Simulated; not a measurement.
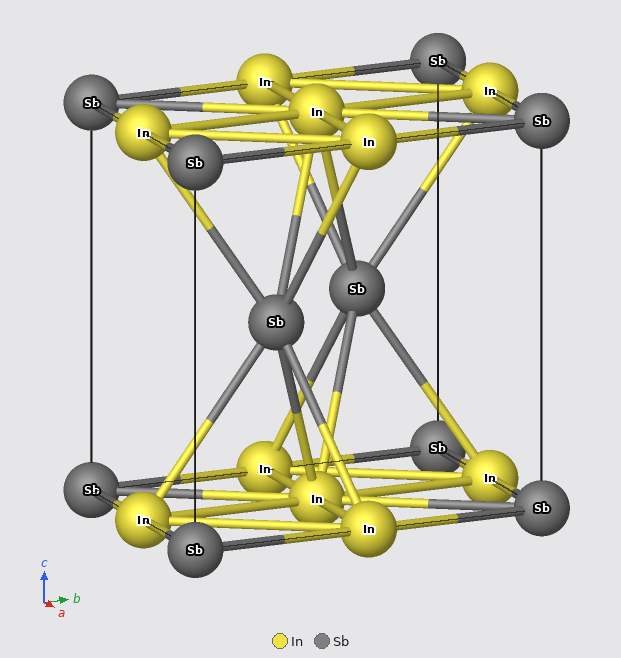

View slightly off an axis, drawn as a ball-and-stick model. The conventional unit cell is outlined; an atom on or near a face, edge or corner is repeated at each equivalent position.

Q: Find the formula by counting the atoms in the cell.

A: InSb. The cell holds 3 In, 3 Sb, counting shared atoms by their share.

Q: Which Bravais lattice does it have?

A: Primitive hexagonal.

Q: Identify the space group.

A: P6/mmm (No. 191), with In on 3f, Sb on 1a and Sb on 2d.

Q: What does the coordination shell of Sb look like?

A: Six In.

Q: How far does the bonding extend?

A: The bonds build a three-dimensional framework.

Its origin is a textbook structure type filled with these elements (whether it is the usual form wasn't checked). Atoms and cell were optimised with the program, DFT PBE, scalar-relativistic, plane waves, PAW.

The PBE cell relaxation behind this (6 atoms in its input) took 38 s (wall time) on one thread (processor not recorded). The program was a development build.
